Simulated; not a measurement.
## Geometry relaxation, with input and output: AlIn3As4 (part 1 of 2)

System: AlIn3As4 (P-43m, 8 atoms in the cell).
Method: DFT, PBE, plane waves, PAW, no spin polarisation.

The structure was built on a prototype by a generator; it need not be a known phase. Figures and captions count atoms from 1; the log counts them from 0 in places.

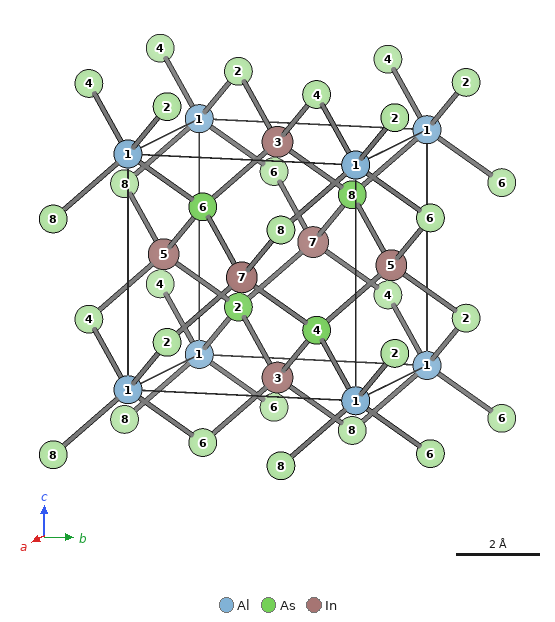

The structure as given in the input (ball-and-stick view of the cell of the calculation, seen slightly off an axis; neighbours outside the cell are drawn fainter; atoms are numbered from 1 in the order of the input). An atom can appear more than once, as a periodic image.

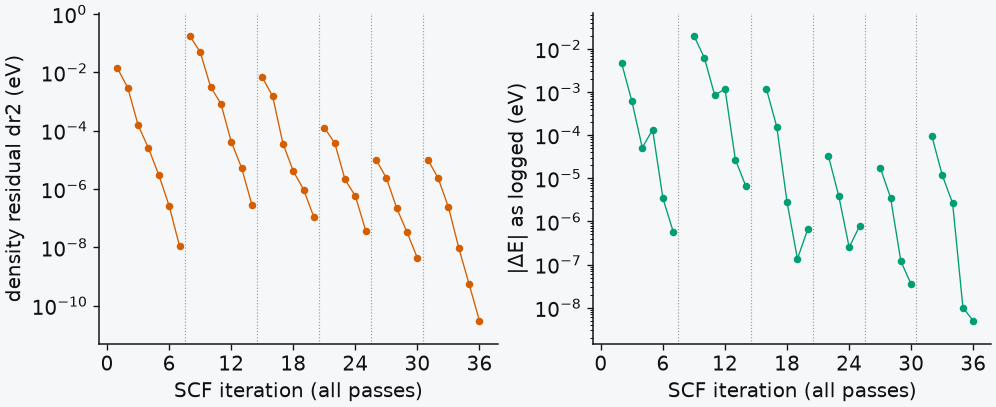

Convergence of the self-consistent field: density residual dr2 and size of the energy change against the SCF iteration. The dotted lines part the SCF passes of the relaxation: geometry steps, rejected trials and re-solves on a re-selected basis. The 6 passes take 5 to 7 iterations each, 36 in all.

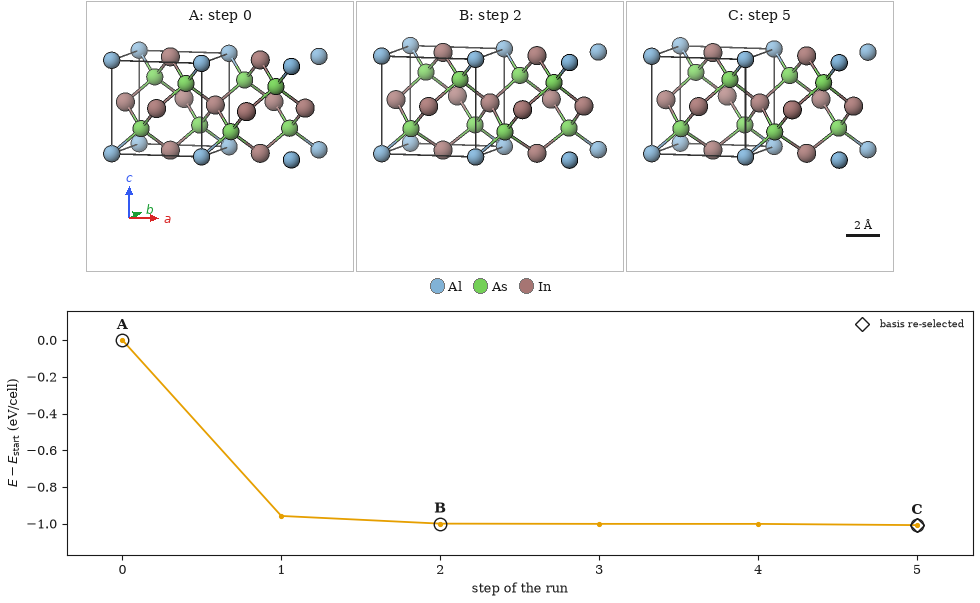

Frames of the relaxation (ball-and-stick view of the cell of the calculation, repeated 2 × 1 × 1, seen slightly off an axis) above the curves, on which the letters mark them (the first geometry is step 0 here and step 1 in the log).

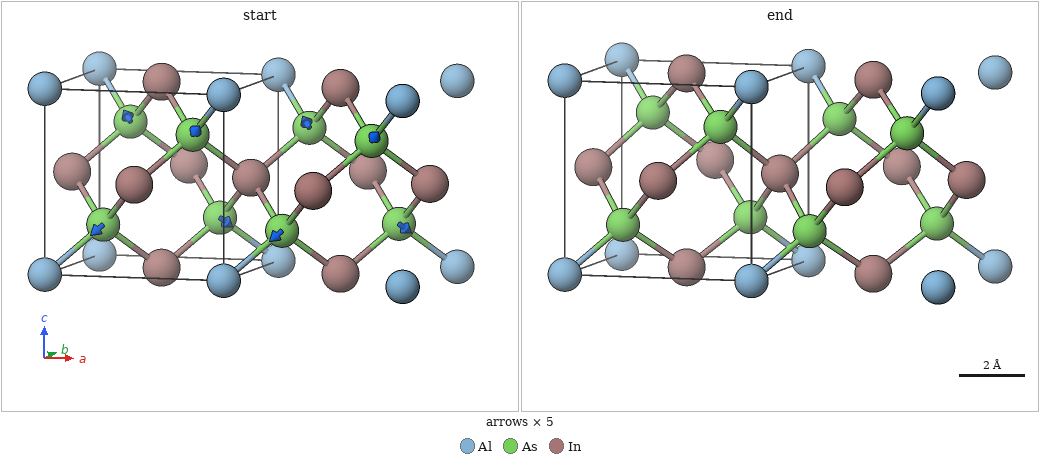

Before (left) and after (right) the relaxation, at one scale (ball-and-stick view of the cell of the calculation, repeated 2 × 1 × 1, seen slightly off an axis). The blue arrows give the displacements (without the part carried along by the change of the cell), magnified 5 times. After 4 geometry steps the energy has fallen by 1.001 eV per cell of the calculation. Largest force component: 0.83 eV/Å at the start, 0.0012 eV/Å at the end. Pressure: 9.71 GPa at the start and 0.01 GPa at the end. The largest moves relative to the cell, 0.12 Å, are those of As2, As4, As6 and As8. In and Al stay in place. Cell: a = b = c 5.814 → 6.066 Å (+4.3 %). Volume +13.6 %. Distances before and after: As2–In3 2.518 → 2.668 Å, Al1–As2 2.518 → 2.510 Å. Among the angles that change: As2–In3–As4 109.5° → 114.2°, In3–As8–In5 109.5° → 107.0°, Al1–As8–In3 109.5° → 111.8°. The space group stays P-43m (No. 215). A last SCF at the same geometry on a re-selected plane-wave basis shifts the energy by −6.7 meV per cell of the calculation. (Atoms are counted from 1 in the order of the input.)

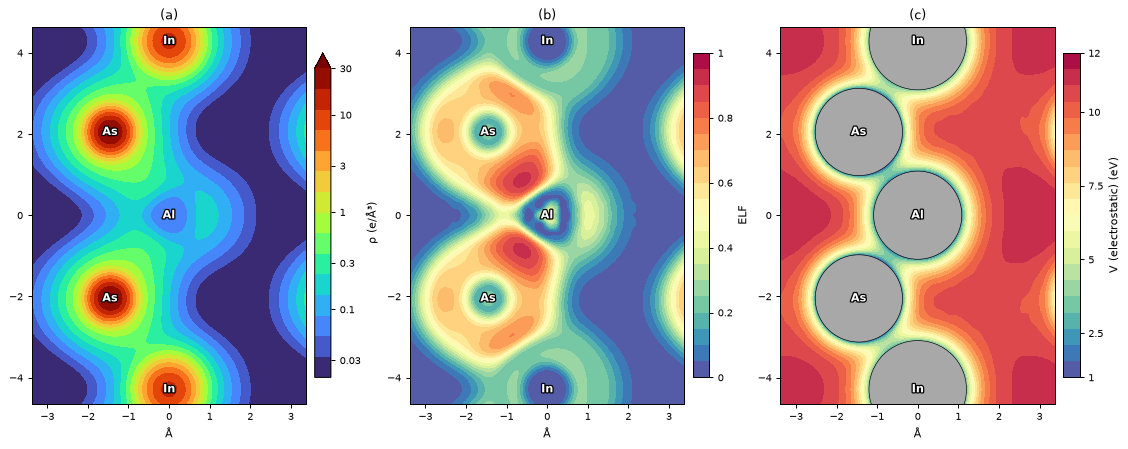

(a) valence pseudo-density; (b) electron localisation function; (c) electrostatic potential (local pseudopotential plus Hartree) felt by an electron on the (110) plane of the conventional cell. Grey discs, where drawn, cover atomic cores. The section cuts through Al, In and As sites. In–As (2.67 Å): ρ at the midpoint is about 0.39 e/Å³; the ELF peaks at about 0.75 between the atoms, which marks a covalent bond. Away from the nuclei the density in this plane falls to 0.01 e/Å³ at its lowest. Outside the cores the potential energy rises away from the atoms and is highest about 2.5 Å from the nearest atoms; outside the discs it spans about 10 eV, and its zero is arbitrary. The fields are those of the smooth PAW valence density.

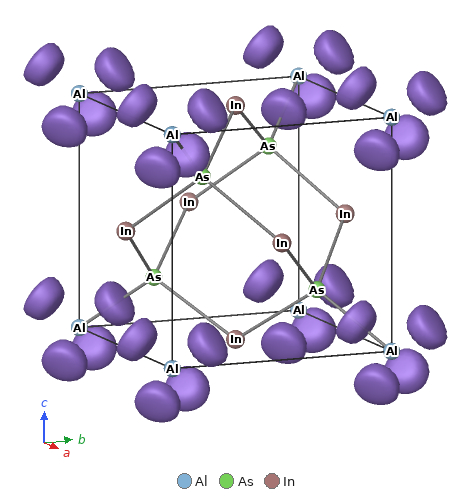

Isosurface of the electron localisation function at 0.8 (purple), seen slightly off an axis. Only the valence region is drawn (cores and ρ < 0.01 e/Å³ removed). Sticks mark near contacts. The outline is the cell set on symmetry axes. The ELF exceeds this value in four regions between bonded Al–As atoms (shared pairs), counted in one cell of 8 atoms. In–As (2.67 Å): the ELF peaks at about 0.75 between the atoms (a shared electron pair).

These pictures come from the run below.

**The input**
```yaml
crystal:
  lattice:
    - [5.8143213559, 0.0, 0.0]
    - [0.0, 5.8143213559, 0.0]
    - [0.0, 0.0, 5.8143213559]
  atoms:
    - { symbol: Al, position: [0.0, 0.0, 0.0] }
    - { symbol: As, position: [0.25, 0.25, 0.25] }
    - { symbol: In, position: [0.5, 0.5, 0.0] }
    - { symbol: As, position: [0.75, 0.75, 0.25] }
    - { symbol: In, position: [0.5, 0.0, 0.5] }
    - { symbol: As, position: [0.75, 0.25, 0.75] }
    - { symbol: In, position: [0.0, 0.5, 0.5] }
    - { symbol: As, position: [0.25, 0.75, 0.75] }
kpoints:
  mp_grid: { grid: [4, 4, 4] }
hamiltonian:
  xc: pbe
scf:
  occupations: { method: fermi_dirac, width: 0.02 }
relax:
  f_tol: 0.005
  cell: {}
output:
  write_density: true
  write_potential: true
  elf: true
  volumetric_format: npy
```

Launch command:
```bash
dft run input.yaml --threads 4 --pin off --max-ram 6451MiB --backend cpu --events-out ev --progress --plain --runs-dir out
```

**Log**
```
Engine: dft, x86_64-unknown-linux-gnu
Pseudopotentials: kind: paw
Pseudopotential: Al, paw, valence charge 3, recommended cutoff 420 eV (normal), Al.paw
Pseudopotential: As, paw, valence charge 15, recommended cutoff 420 eV (normal), As.paw
Pseudopotential: In, paw, valence charge 13, recommended cutoff 420 eV (normal), In.paw
Functional definition: PBE
  parameter kappa = 0.804
  parameter beta = 0.06672455060314922
  exchange = pbe_x(kappa = kappa, mu = beta*pi^2/3)
  correlation = pbe_c(beta = beta)
Crystal: 8 atoms, lattice volume = 196.561 Å³
Basis set: ecut = 420 eV, 3887 PW (Γ), exchange–correlation on 80×80×80 points (8 copies of the dense FFT grid, shifted against one another)
Bands: 62, of which v1, the nominal top of the filled ones, is band 51 counted from 1 (50 counted from 0)
Symmetry: 24 space group operations
Space group: P-43m (ITA 215), of the structure as read, at distance tolerance 5.8e-5 Å
k-points: 10 of 64 (time reversal used)
Non-local potential: Al, projectors of the file, l = 0: 2, l = 1: 2, l = 2: 1
Non-local potential: As, projectors of the file, l = 0: 2, l = 1: 2, l = 2: 3, l = 3: 1
Non-local potential: In, projectors of the file, l = 0: 2, l = 1: 2, l = 2: 2, l = 3: 2
PAW form: soft (Blöchl's): semilocal exchange-correlation on the pseudo side does not see the compensation charge
PAW one-centre angular grid: Al, 110 points (default); XC on 64 Gauss nodes
PAW one-centre angular grid: As, 590 points (default); XC on 64 Gauss nodes
PAW one-centre angular grid: In, 590 points (default); XC on 64 Gauss nodes
Initial density: superposition of atomic densities (neutral atoms: chi_scale 0, normalization atom), corrected by the library's trained network
Initial wavefunctions: pseudopotential atomic-orbital guess
Functional: x = pbe(κ = 0.804, μ = 0.2195149727645171), c = pbe(β = 0.06672455060314922)
SCF iter   1: F=—  HF=-36756.914080 eV  |F-HF|=—  |Δ(HF+E_count)|=         —  Δρ=1.87e-3  dr2=1.38e-2  ethr=1.77e-3  ⟨swp⟩=7.6  Hψ=2611  notcnv=0  defer=1
preconditioner: auto → Resta (q_TF=auto, 2.446 Å⁻¹)  ε∞=3.4  [insulator: Δε(μ)=0.663 eV  Ē_g=13.533 eV  σ=0.020 eV  W_gap=1.00  n_scr=56 (ndim 8)  ℏωp=20.9 eV  f_vac=0.054  D(μ)=0.00/eV (n_scr^D=0)  ε∞_Penn≈3.4]
SCF iter   2: F=—  HF=-36756.909357 eV  |F-HF|=—  |Δ(HF+E_count)|=   4.72e-3  Δρ=8.39e-4  dr2=2.94e-3  ethr=1.35e-5  ⟨swp⟩=2.1  Hψ=859  notcnv=0  defer=52
SCF iter   3: F=—  HF=-36756.908752 eV  |F-HF|=—  |Δ(HF+E_count)|=   6.06e-4  Δρ=2.13e-4  dr2=1.54e-4  ethr=2.89e-6  ⟨swp⟩=2.0  Hψ=774  notcnv=0  defer=52
SCF iter   4: F=—  HF=-36756.908803 eV  |F-HF|=—  |Δ(HF+E_count)|=   5.15e-5  Δρ=7.52e-5  dr2=2.51e-5  ethr=1.51e-7  ⟨swp⟩=2.0  Hψ=1078  notcnv=0  defer=52
SCF iter   5: F=—  HF=-36756.908937 eV  |F-HF|=—  |Δ(HF+E_count)|=   1.34e-4  Δρ=3.32e-5  dr2=3.02e-6  ethr=2.46e-8  ⟨swp⟩=2.0  Hψ=1078  notcnv=0  defer=52
SCF iter   6: F=—  HF=-36756.908941 eV  |F-HF|=—  |Δ(HF+E_count)|=   3.41e-6  Δρ=1.09e-5  dr2=2.64e-7  ethr=2.96e-9  ⟨swp⟩=2.0  Hψ=1078  notcnv=0  defer=52
SCF iter   7: F=-36756.908941 eV  HF=-36756.908941 eV  |F-HF|=1.55e-8  |Δ(HF+E_count)|=   5.72e-7  Δρ=2.75e-6  dr2=1.11e-8  ethr=9.80e-11  ⟨swp⟩=8.0  Hψ=3910  notcnv=0
SCF 1 converged in 7 iterations: F = -36756.908941 eV  dr2 = 1.11e-8
  greatest PAW one-centre occupation: 0.999 electrons in one spin orbital (limit 2), on the As atom at site 5 (counted from 0), in its partial waves of l = 2
relax step   1: F+E_penalty+E_count = -36756.90894138 eV  Δ(F+E_penalty+E_count) = +0.000e0 eV  max|allowed force component| = 8.288e-1 eV/Å  Δτ_max = 0.0000 Å  P = +9.713 GPa  Ω = 196.561 Å³  (7 SCF iters, dr2 threshold 1.00e-7 eV, accepted)
Crystal: 8 atoms, lattice volume = 226.732 Å³
Basis set: ecut = 420 eV, 4385 PW (Γ), exchange–correlation on 80×80×80 points (8 copies of the dense FFT grid, shifted against one another)
Initial density: handed on by an earlier stage of this run
Initial wavefunctions: those handed on with the density
iter 1 solved again at ethr=1.71e-4 eV; its pass at ethr=3.10e-3 eV (dr2=1.74e-1 eV) is discarded
SCF iter   1: F=—  HF=-36757.880045 eV  |F-HF|=—  |Δ(HF+E_count)|=         —  Δρ=8.60e-3  dr2=1.75e-1  ethr=1.71e-4  ⟨swp⟩=2.0  Hψ=3618  notcnv=0
preconditioner: auto → Resta (q_TF=auto, 2.388 Å⁻¹)  ε∞=3.3  [insulator: Δε(μ)=0.926 eV  Ē_g=12.897 eV  σ=0.020 eV  W_gap=0.68  n_scr=56 (ndim 8)  ℏωp=19.4 eV  f_vac=0.116  D(μ)=1.09/eV (n_scr^D=0)  ε∞_Penn≈3.3]
SCF iter   2: F=—  HF=-36757.860137 eV  |F-HF|=—  |Δ(HF+E_count)|=   1.99e-2  Δρ=4.64e-3  dr2=4.95e-2  ethr=1.71e-4  ⟨swp⟩=2.6  Hψ=825  notcnv=0
SCF iter   3: F=—  HF=-36757.866397 eV  |F-HF|=—  |Δ(HF+E_count)|=   6.26e-3  Δρ=9.46e-4  dr2=3.22e-3  ethr=4.85e-5  ⟨swp⟩=3.0  Hψ=1334  notcnv=0
SCF iter   4: F=—  HF=-36757.865543 eV  |F-HF|=—  |Δ(HF+E_count)|=   8.53e-4  Δρ=5.13e-4  dr2=8.39e-4  ethr=3.16e-6  ⟨swp⟩=2.0  Hψ=1240  notcnv=0
SCF iter   5: F=—  HF=-36757.866709 eV  |F-HF|=—  |Δ(HF+E_count)|=   1.17e-3  Δρ=1.09e-4  dr2=4.18e-5  ethr=8.22e-7  ⟨swp⟩=2.0  Hψ=877  notcnv=0
SCF iter   6: F=—  HF=-36757.866736 eV  |F-HF|=—  |Δ(HF+E_count)|=   2.72e-5  Δρ=4.05e-5  dr2=5.34e-6  ethr=4.09e-8  ⟨swp⟩=2.0  Hψ=1131  notcnv=0
SCF iter   7: F=-36757.866743 eV  HF=-36757.866743 eV  |F-HF|=4.07e-8  |Δ(HF+E_count)|=   6.71e-6  Δρ=1.23e-5  dr2=2.87e-7  ethr=7.84e-10  ⟨swp⟩=9.9  Hψ=5423  notcnv=0
SCF 2 converged in 7 iterations: F = -36757.866743 eV  dr2 = 2.87e-7
relax step   2: F+E_penalty+E_count = -36757.86674259 eV  Δ(F+E_penalty+E_count) = -9.578e-1 eV  max|allowed force component| = 2.414e-1 eV/Å  Δτ_max = 0.1504 Å  P = -0.756 GPa  Ω = 226.732 Å³  energy of the carried Pulay correction = -6.641e-3 eV  (7 SCF iters, dr2 threshold 8.00e-7 eV, accepted)
Crystal: 8 atoms, lattice volume = 224.423 Å³
iter 1 solved again at ethr=6.81e-6 eV; its pass at ethr=3.10e-3 eV (dr2=6.95e-3 eV) is discarded
SCF iter   1: F=—  HF=-36757.909948 eV  |F-HF|=—  |Δ(HF+E_count)|=         —  Δρ=1.78e-3  dr2=6.75e-3  ethr=6.81e-6  ⟨swp⟩=2.3  Hψ=3106  notcnv=0
preconditioner: auto → Resta (q_TF=auto, 2.392 Å⁻¹)  ε∞=3.3  [insulator: Δε(μ)=1.007 eV  Ē_g=12.956 eV  σ=0.020 eV  W_gap=0.74  n_scr=56 (ndim 8)  ℏωp=19.5 eV  f_vac=0.076  D(μ)=1.17/eV (n_scr^D=0)  ε∞_Penn≈3.3]
SCF iter   2: F=—  HF=-36757.908764 eV  |F-HF|=—  |Δ(HF+E_count)|=   1.18e-3  Δρ=9.25e-4  dr2=1.52e-3  ethr=6.62e-6  ⟨swp⟩=2.0  Hψ=788  notcnv=0
SCF iter   3: F=—  HF=-36757.908606 eV  |F-HF|=—  |Δ(HF+E_count)|=   1.58e-4  Δρ=1.30e-4  dr2=3.61e-5  ethr=1.49e-6  ⟨swp⟩=2.1  Hψ=840  notcnv=0
SCF iter   4: F=—  HF=-36757.908603 eV  |F-HF|=—  |Δ(HF+E_count)|=   2.76e-6  Δρ=4.44e-5  dr2=4.07e-6  ethr=3.54e-8  ⟨swp⟩=2.0  Hψ=1131  notcnv=0
SCF iter   5: F=—  HF=-36757.908603 eV  |F-HF|=—  |Δ(HF+E_count)|=   1.36e-7  Δρ=1.67e-5  dr2=9.51e-7  ethr=7.84e-10  ⟨swp⟩=9.6  Hψ=5524  notcnv=0
SCF iter   6: F=-36757.908604 eV  HF=-36757.908604 eV  |F-HF|=1.95e-7  |Δ(HF+E_count)|=   6.65e-7  Δρ=5.70e-6  dr2=1.06e-7  ethr=7.84e-10  ⟨swp⟩=9.0  Hψ=4523  notcnv=0
SCF 3 converged in 6 iterations: F = -36757.908604 eV  dr2 = 1.06e-7
  greatest PAW one-centre occupation: 0.999 electrons in one spin orbital (limit 2), on the As atom at site 7 (counted from 0), in its partial waves of l = 2
relax step   3: F+E_penalty+E_count = -36757.90860382 eV  Δ(F+E_penalty+E_count) = -4.186e-2 eV  max|allowed force component| = 1.501e-2 eV/Å  Δτ_max = 0.0366 Å  P = -0.266 GPa  Ω = 224.423 Å³  energy of the carried Pulay correction = -6.166e-3 eV  (6 SCF iters, dr2 threshold 8.00e-7 eV, accepted)
Crystal: 8 atoms, lattice volume = 223.441 Å³
iter 1 solved again at ethr=1.29e-7 eV; its pass at ethr=3.10e-3 eV (dr2=1.32e-4 eV) is discarded
SCF iter   1: F=—  HF=-36757.909940 eV  |F-HF|=—  |Δ(HF+E_count)|=         —  Δρ=2.22e-4  dr2=1.25e-4  ethr=1.29e-7  ⟨swp⟩=3.0  Hψ=2682  notcnv=0
preconditioner: auto → Resta (q_TF=auto, 2.394 Å⁻¹)  ε∞=3.3  [insulator: Δε(μ)=0.999 eV  Ē_g=12.968 eV  σ=0.020 eV  W_gap=0.61  n_scr=56 (ndim 8)  ℏωp=19.6 eV  f_vac=0.077  D(μ)=1.13/eV (n_scr^D=0)  ε∞_Penn≈3.3]
SCF iter   2: F=—  HF=-36757.909907 eV  |F-HF|=—  |Δ(HF+E_count)|=   3.26e-5  Δρ=1.24e-4  dr2=3.82e-5  ethr=1.22e-7  ⟨swp⟩=1.2  Hψ=623  notcnv=0
SCF iter   3: F=—  HF=-36757.909911 eV  |F-HF|=—  |Δ(HF+E_count)|=   3.84e-6  Δρ=2.44e-5  dr2=2.12e-6  ethr=3.75e-8  ⟨swp⟩=2.0  Hψ=1128  notcnv=0
SCF iter   4: F=—  HF=-36757.909911 eV  |F-HF|=—  |Δ(HF+E_count)|=   2.52e-7  Δρ=1.34e-5  dr2=5.71e-7  ethr=2.07e-9  ⟨swp⟩=2.0  Hψ=1131  notcnv=0
SCF iter   5: F=-36757.909912 eV  HF=-36757.909912 eV  |F-HF|=4.90e-8  |Δ(HF+E_count)|=   7.74e-7  Δρ=3.07e-6  dr2=3.75e-8  ethr=1.74e-10  ⟨swp⟩=9.0  Hψ=3979  notcnv=0
SCF 4 converged in 5 iterations: F = -36757.909912 eV  dr2 = 3.75e-8
relax step   4: F+E_penalty+E_count = -36757.90991163 eV  Δ(F+E_penalty+E_count) = -1.308e-3 eV  max|allowed force component| = 3.832e-3 eV/Å  Δτ_max = 0.0029 Å  P = -0.055 GPa  Ω = 223.441 Å³  energy of the carried Pulay correction = -5.963e-3 eV  (5 SCF iters, dr2 threshold 1.77e-7 eV, accepted)
Crystal: 8 atoms, lattice volume = 223.196 Å³
iter 1 solved again at ethr=9.98e-9 eV; its pass at ethr=3.10e-3 eV (dr2=1.02e-5 eV) is discarded
SCF iter   1: F=—  HF=-36757.910039 eV  |F-HF|=—  |Δ(HF+E_count)|=         —  Δρ=5.20e-5  dr2=1.01e-5  ethr=9.98e-9  ⟨swp⟩=2.2  Hψ=2559  notcnv=0
preconditioner: auto → Resta (q_TF=auto, 2.394 Å⁻¹)  ε∞=3.3  [insulator: Δε(μ)=0.995 eV  Ē_g=12.972 eV  σ=0.020 eV  W_gap=0.56  n_scr=56 (ndim 8)  ℏωp=19.6 eV  f_vac=0.077  D(μ)=1.10/eV (n_scr^D=0)  ε∞_Penn≈3.3]
SCF iter   2: F=—  HF=-36757.910021 eV  |F-HF|=—  |Δ(HF+E_count)|=   1.77e-5  Δρ=2.84e-5  dr2=2.37e-6  ethr=9.88e-9  ⟨swp⟩=2.0  Hψ=690  notcnv=0
SCF iter   3: F=—  HF=-36757.910017 eV  |F-HF|=—  |Δ(HF+E_count)|=   3.58e-6  Δρ=7.86e-6  dr2=2.20e-7  ethr=2.32e-9  ⟨swp⟩=3.0  Hψ=1141  notcnv=0
SCF iter   4: F=—  HF=-36757.910017 eV  |F-HF|=—  |Δ(HF+E_count)|=   1.19e-7  Δρ=3.07e-6  dr2=3.25e-8  ethr=2.16e-10  ⟨swp⟩=2.0  Hψ=1131  notcnv=0
SCF iter   5: F=-36757.910017 eV  HF=-36757.910017 eV  |F-HF|=7.54e-9  |Δ(HF+E_count)|=   3.47e-8  Δρ=1.15e-6  dr2=4.23e-9  ethr=7.46e-12  ⟨swp⟩=8.0  Hψ=3758  notcnv=0
SCF 5 converged in 5 iterations: F = -36757.910017 eV  dr2 = 4.23e-9
  greatest PAW one-centre occupation: 0.999 electrons in one spin orbital (limit 2), on the As atom at site 1 (counted from 0), in its partial waves of l = 2
```

Time and hardware: the PBE relaxation behind this (8 atoms in its input) took 27 s of wall time on 4 threads of AMD EPYC 7R43 (Zen 3), with a peak memory of 0.73 GiB. The host was shared with other jobs. The program was a development build.
